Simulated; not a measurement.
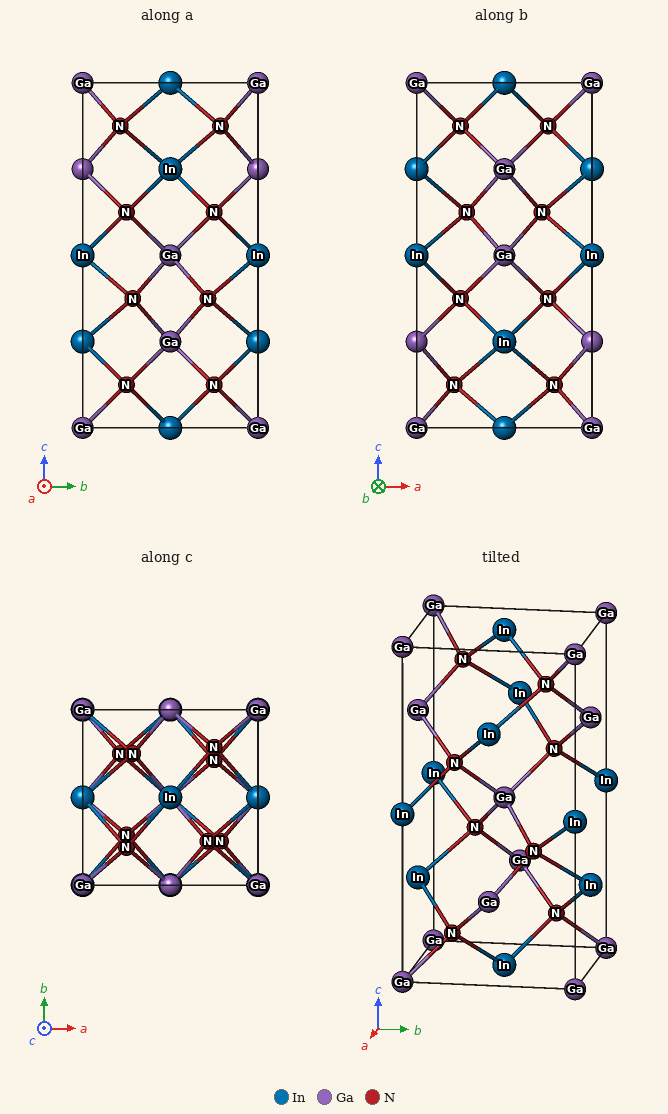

Ball-and-stick representation of a periodic structure, projected along the a axis, along the b axis, along the c axis and slightly off an axis. The conventional unit cell is outlined; an atom on or near a face, edge or corner is repeated at each equivalent position.

Lattice parameters: a = 4.8180 Å, b = 4.8180 Å, c = 9.4771 Å, α = 90.000°, β = 90.000°, γ = 90.000°.

Question: Reconstruct the structure as a CIF with its space group and independent sites, with free fractional coordinates to two decimals.

Answer:
```cif
data_structure
_symmetry_space_group_name_H-M 'I -4 2 d'
_symmetry_Int_Tables_number 122
_cell_length_a 4.8180
_cell_length_b 4.8180
_cell_length_c 9.4771
_cell_angle_alpha 90.000
_cell_angle_beta 90.000
_cell_angle_gamma 90.000
_cell_volume 219.99
loop_
_atom_site_label
_atom_site_type_symbol
_atom_site_symmetry_multiplicity
_atom_site_Wyckoff_symbol
_atom_site_fract_x
_atom_site_fract_y
_atom_site_fract_z
_atom_site_occupancy
In1 In 4 b 0.50 0.50 0.00 1
Ga1 Ga 4 a 0.00 0.00 0.00 1
N1 N 8 d 0.21 0.75 0.1250 1
```

Origin of the cell: a structure type filled with these elements by a generator (whether the compound takes this form wasn't checked). Earlier steps of the study may have refined or changed the cell and positions. A calculation with the program used it as input.

Run time: the run behind this (8 atoms in its input) took 17 s on 4 threads of Arm Neoverse V2, with a peak memory of 0.64 GiB. Command: `dft run input.yaml --threads 4 --pin off --max-ram 8192MiB --backend cpu --events-out ev --progress --plain --runs-dir out`. The host was shared, so the time is rough. The program was a development build.
